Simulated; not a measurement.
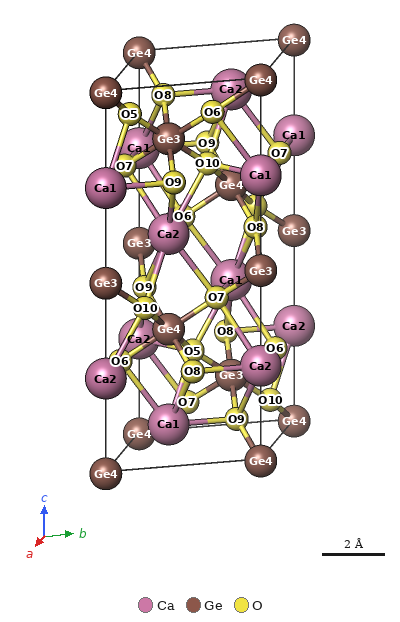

**Figure 1.** The input geometry (ball-and-stick view of the cell 3 times as large as that of the calculation, set on its symmetry axes, seen slightly off an axis; atoms are numbered from 1 in the order of the input). An atom can appear more than once, as a periodic image.

## Band-structure calculation, with input and output: CaGeO₃ (part 1 of 2)

The run: band-structure calculation of CaGeO₃ (R-3c, 10 atoms in the cell). Method and program: DFT, r2SCAN+rVV10, plane waves, PAW, no spin polarisation.

The structure was built on a prototype by a generator; it need not be a known phase. The geometry comes from this level: r2scan-rvv10. Figures and captions count atoms from 1; the log counts them from 0 in places.

The program's output:
```
scf.n_extra_bands = 6 over 42 filled bands (N_el = 84.0): the run solves 48 bands
Engine: dft, x86_64-unknown-linux-gnu
Pseudopotentials: kind: paw
Pseudopotential: Ca, paw, valence charge 10, recommended cutoff 500 eV (meta_gga), Ca.paw
Pseudopotential: Ge, paw, valence charge 14, recommended cutoff 500 eV (meta_gga), Ge.paw
Pseudopotential: O, paw, valence charge 6, recommended cutoff 500 eV (meta_gga), O.paw
Functional definition: r2SCAN+rVV10
  parameter k0 = 0.174
  parameter k1 = 0.065
  parameter a1 = 4.9479
  exchange = r2scan_x(k0 = k0, k1 = k1, a1 = a1)
  correlation = r2scan_c + rvv10(11.95, 0.0093)
Crystal: 10 atoms, lattice volume = 102.849 Å³
Basis set: ecut = 500 eV, 2661 PW (Γ), exchange–correlation on 180×180×180 points (64 copies of the dense FFT grid, shifted against one another)
Bands: 48, of which v1, the nominal top of the filled ones, is band 42 counted from 1 (41 counted from 0)
Symmetry: 12 space group operations
Space group: R-3c (ITA 167), of the structure as read, at distance tolerance 4.7e-5 Å
k-points: 32 of 216
Non-local potential: Ca, projectors of the file, l = 0: 3, l = 1: 2, l = 2: 2
Non-local potential: Ge, projectors of the file, l = 0: 2, l = 1: 2, l = 2: 3, l = 3: 1
Non-local potential: O, projectors of the file, l = 0: 2, l = 1: 2, l = 2: 1
PAW form: soft (Blöchl's): semilocal exchange-correlation on the pseudo side does not see the compensation charge
rVV10 density: all electrons in the spheres
PAW frozen core: Ca, regenerated for the run's functional (the file was generated under x = pbe(κ = 0.804, μ = 0.2195149727645171), c = pbe(β = 0.06672455060314922))
PAW frozen core: Ge, regenerated for the run's functional (the file was generated under x = pbe(κ = 0.804, μ = 0.2195149727645171), c = pbe(β = 0.06672455060314922))
PAW frozen core: O, regenerated for the run's functional (the file was generated under x = pbe(κ = 0.804, μ = 0.2195149727645171), c = pbe(β = 0.06672455060314922))
PAW one-centre angular grid: Ca, 302 points (default); XC on 160 Gauss nodes
PAW one-centre angular grid: Ge, 590 points (default); XC on 160 Gauss nodes
PAW one-centre angular grid: O, 302 points (default); XC on 160 Gauss nodes
Initial density: superposition of atomic densities (neutral atoms: chi_scale 0, normalization atom), corrected by the library's trained network
Initial wavefunctions: pseudopotential atomic-orbital guess
Functional: x = r2scan, c = r2scan + rvv10(b = 11.95, C = 0.0093); τ floored in thin density (d = 2e-4 eV/Å³)
SCF iter   1: F=—  HF=-15664.183828 eV  |F-HF|=—  |Δ(HF+E_count)|=         —  Δρ=9.63e-3  dr2=6.76e-2  dr2_τ=4.52e-1  ethr=1.77e-3  ⟨swp⟩=9.1  Hψ=6634  notcnv=0  defer=4
preconditioner: auto → Resta (q_TF=auto, 2.638 Å⁻¹)  ε∞=3.5  [insulator: Δε(μ)=2.759 eV  Ē_g=20.592 eV  σ=0.030 eV  W_gap=1.00  n_scr=26 (ndim 8)  ℏωp=32.7 eV  f_vac=0.000  D(μ)=0.00/eV (n_scr^D=0)  ε∞_Penn≈3.5]
SCF iter   2: F=—  HF=-15664.504168 eV  |F-HF|=—  |Δ(HF+E_count)|=   3.20e-1  Δρ=5.82e-3  dr2=2.38e-2  dr2_τ=9.88e-4  ethr=8.05e-5  ⟨swp⟩=3.4  Hψ=3336  notcnv=0  defer=52
SCF iter   3: F=—  HF=-15664.502272 eV  |F-HF|=—  |Δ(HF+E_count)|=   1.90e-3  Δρ=2.03e-3  dr2=2.16e-3  dr2_τ=2.96e-4  ethr=2.83e-5  ⟨swp⟩=2.5  Hψ=2545  notcnv=0  defer=52
SCF iter   4: F=—  HF=-15664.501311 eV  |F-HF|=—  |Δ(HF+E_count)|=   9.60e-4  Δρ=4.13e-4  dr2=1.80e-4  dr2_τ=4.12e-5  ethr=2.57e-6  ⟨swp⟩=2.0  Hψ=2822  notcnv=0  defer=52
SCF iter   5: F=—  HF=-15664.501306 eV  |F-HF|=—  |Δ(HF+E_count)|=   5.63e-6  Δρ=1.69e-4  dr2=3.02e-5  dr2_τ=8.65e-7  ethr=2.14e-7  ⟨swp⟩=2.8  Hψ=3139  notcnv=0  defer=52
SCF iter   6: F=—  HF=-15664.501488 eV  |F-HF|=—  |Δ(HF+E_count)|=   1.82e-4  Δρ=2.06e-5  dr2=4.13e-7  dr2_τ=2.42e-8  ethr=3.60e-8  ⟨swp⟩=2.0  Hψ=2655  notcnv=0  defer=52
SCF iter   7: F=-15664.501488 eV  HF=-15664.501488 eV  |F-HF|=7.75e-10  |Δ(HF+E_count)|=   1.28e-7  Δρ=2.95e-6  dr2=6.87e-9  dr2_τ=4.39e-10  ethr=1.19e-10  ⟨swp⟩=15.1  Hψ=11176  notcnv=0
SCF 1 converged in 7 iterations: F = -15664.501488 eV  dr2 = 6.87e-9
  greatest PAW one-centre occupation: 0.999 electrons in one spin orbital (limit 2), on the Ge atom at site 2 (counted from 0), in its partial waves of l = 2
```

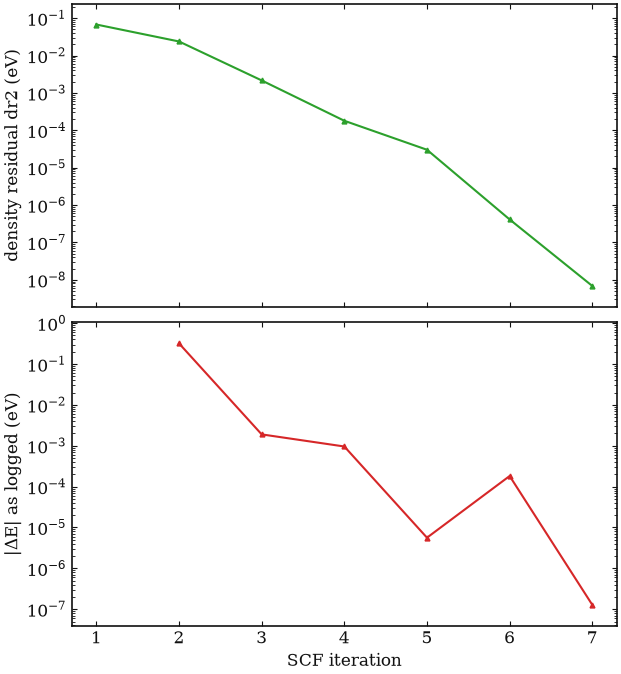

**Figure 2.** Convergence of the self-consistent field: density residual dr2 and size of the energy change against the SCF iteration. The residual falls at every step.

```
NSCF: frozen V_eff on 8 k-points
SCF converged after 7 iterations
Free energy (F): -15664.501488 eV
Harris-Foulkes:  -15664.501488 eV  (|F-HF|=7.75e-10)
Internal energy: -15664.501488 eV  (E = F + TS)
E sigma→0 (E₀):  -15664.501488 eV
Fermi energy:    11.169867 eV
--- Per-component energies (eV) ---
  E_band       = -382.130083
  E_kinetic    = 1854.923690
  E_local      = -7238.546377  (includes V_loc(G=0)·N_el)
  E_nonlocal   = 1267.569656
  E_hartree    = 2926.129342
  E_xc         = -852.278191
  E_vxc        = -1163.131877  (∫ρ·V_xc dr)
  E_paw        = -6774.791789  (= ΣΔE_a)
  E_vpaw       = -1026.339730  (= ΣTr[D̂ρ^β])
  E_aug_tail   = 0.004630  (compensation charges beyond the density's cutoff)
  E_vtau       = 71.130784  (kinetic-family band-sum trace: ∫τ·v_τ [+ j·A + Jᵃ·Aᵃ] dr)
  E_ewald      = -6844.707942
  E_core_change = -2.804508  (= ΣΔE_core)
  E_smearing   = -0.000000  (= −TS)
  E_closure    = -0.000000  (closes the sum)
  Σ components = -15664.501488   (vs F -15664.501488, Δ=0.00e0)
--- Forces (eV/Å), atoms counted from 1 ---
  atom   1  Ca     0.00000000     0.00000000    -0.00000000
  atom   2  Ca    -0.00000000     0.00000000     0.00000000
  atom   3  Ge    -0.00000000     0.00000000    -0.00000000
  atom   4  Ge     0.00000000    -0.00000000     0.00000000
  atom   5  O      0.00004343     0.00007523     0.00000000
  atom   6  O     -0.00008687     0.00000000    -0.00000000
  atom   7  O      0.00008687    -0.00000000     0.00000000
  atom   8  O      0.00004343    -0.00007523    -0.00000000
  atom   9  O     -0.00004343     0.00007523     0.00000000
  atom  10  O     -0.00004343    -0.00007523    -0.00000000
  max |Σ_I F_I| component: 1.17e-18 eV/Å
--- Stress (GPa, compression-positive) ---
        0.005690      -0.000000       0.000000
       -0.000000       0.005690       0.000000
       -0.000000       0.000000       0.002010
  P = ⅓ Tr σ = 0.0045 GPa (0.045 kbar)
--- Band table (eV; the first three rows and the last of 32) ---
  k-point 0: bands = ["-29.4942", "-29.4558", "-14.8356", "-14.8356", "-14.6092", "-14.6092", "-14.4663", "-14.4555", "-14.4555", "-14.4446", "-14.4324", "-14.4324", "-10.5818", "-9.9059", "-9.9059", "-9.8280", "-9.8280", "-9.7874", "-9.6708", "-8.3454", "-8.3096", "-8.3096", "-6.8019", "-6.8019", "-1.1245", "3.5154", "3.5154", "3.7813", "6.2525", "6.2525", "6.2596", "8.1733", "8.3371", "8.3371", "8.5746", "8.7493", "8.7493", "9.0112", "9.0112", "9.2888", "9.6161", "9.6161", "12.5333", "16.5229", "16.7315", "16.7315", "17.1009", "17.1009"]
  k-point 1: bands = ["-29.4913", "-29.4581", "-14.8218", "-14.8215", "-14.6261", "-14.6257", "-14.4645", "-14.4538", "-14.4533", "-14.4459", "-14.4339", "-14.4338", "-10.6729", "-10.0573", "-9.9322", "-9.8618", "-9.7627", "-9.7112", "-9.5455", "-8.3459", "-8.2200", "-8.2158", "-6.9166", "-6.8935", "-0.7912", "3.1379", "3.7829", "3.9916", "6.1886", "6.3456", "6.3532", "7.6130", "7.9433", "8.1601", "8.4046", "8.5432", "8.7703", "9.0083", "9.0431", "9.2543", "9.5776", "9.5788", "12.9688", "16.6520", "16.9567", "17.0334", "17.2782", "17.3930"]
  k-point 2: bands = ["-29.4838", "-29.4647", "-14.7831", "-14.7826", "-14.6704", "-14.6697", "-14.4601", "-14.4496", "-14.4493", "-14.4481", "-14.4379", "-14.4378", "-10.7255", "-10.3468", "-9.9538", "-9.9151", "-9.7680", "-9.7419", "-9.0851", "-8.4510", "-7.9849", "-7.9086", "-7.2186", "-7.1424", "0.0627", "2.2276", "4.5217", "4.6209", "6.1637", "6.4254", "6.5175", "6.9041", "7.0939", "7.3077", "7.9449", "8.0125", "8.9289", "9.0315", "9.0931", "9.2688", "9.4152", "9.4474", "14.1027", "16.9654", "17.1507", "17.4050", "17.7438", "17.7587"]
  k-point 31: bands = ["-29.4740", "-29.4740", "-14.7288", "-14.7288", "-14.7288", "-14.7288", "-14.4536", "-14.4536", "-14.4435", "-14.4435", "-14.4435", "-14.4435", "-10.4451", "-10.4451", "-9.9289", "-9.9289", "-9.9289", "-9.9289", "-8.8298", "-8.8298", "-7.5191", "-7.5191", "-7.5191", "-7.5191", "1.2892", "1.2892", "5.6024", "5.6024", "5.6024", "5.6024", "6.6644", "6.6644", "7.4211", "7.4211", "7.4211", "7.4211", "8.6832", "8.6832", "9.0006", "9.0006", "9.0006", "9.0006", "15.7660", "15.7660", "17.7387", "17.7387", "17.7387", "17.7387"]
```

File rho_z.tsv:
```
# z_ang	rho[e/angstrom^3]
# format = dft-planar-average/11
# lattice	2.642920968	1.525891132	4.250492562
# lattice	-2.642920968	1.525891132	4.250492562
# lattice	0.000000000	-3.051782265	4.250492562
# sites	10
# site	20	0.000000000	-0.000000000	9.492199990
# site	20	0.000000000	-0.000000000	3.116461147
# site	32	0.000000000	-0.000000000	6.304330568
# site	32	0.000000000	3.051782264	8.429576850
# site	8	1.160109263	-1.042414078	7.366953709
# site	8	0.322702442	1.525891132	7.366953709
# site	8	-0.322702442	-1.525891132	5.241707428
# site	8	-1.482811705	-0.483477054	7.366953709
# site	8	1.482811705	0.483477054	5.241707428
# site	8	-1.160109263	1.042414078	5.241707428
0.000000	9.098776e-1
0.116280	8.300597e-1
0.232560	6.982177e-1
0.348840	5.948985e-1
0.465120	5.660182e-1
0.581400	6.116940e-1
0.697679	7.080862e-1
0.813959	8.272588e-1
0.930239	9.458453e-1
1.046519	1.045771e0
1.162799	1.112438e0
1.279079	1.135769e0
1.395359	1.112253e0
1.511639	1.045429e0
1.627919	9.453974e-1
1.744199	8.267697e-1
1.860479	7.076376e-1
1.976759	6.113912e-1
2.093038	5.659739e-1
2.209318	5.951769e-1
2.325598	6.987357e-1
2.441878	8.305380e-1
2.558158	9.099949e-1
2.674438	8.814029e-1
2.790718	7.653166e-1
2.906998	6.389157e-1
3.023278	5.702754e-1
3.139558	5.807575e-1
3.255838	6.553497e-1
3.372117	7.664307e-1
3.488397	8.878515e-1
3.604677	9.991291e-1
3.720957	1.084029e0
3.837237	1.129905e0
3.953517	1.129811e0
4.069797	1.083760e0
4.186077	9.987267e-1
4.302357	8.873741e-1
4.418637	7.659502e-1
4.534917	6.549596e-1
4.651197	5.805710e-1
4.767476	5.703910e-1
4.883756	6.393372e-1
5.000036	7.658586e-1
5.116316	8.817319e-1
```

The r2SCAN+rVV10 single point behind this (10 atoms in its input) took 21 s on 4 threads of AMD EPYC (Zen 3), with a peak memory of 0.99 GiB. The command was `dft run input.yaml --threads 4 --pin off --max-ram 4608MiB --backend cpu --events-out ev --progress --plain --runs-dir out`. The host was shared, so the time is rough. The program was a development build.
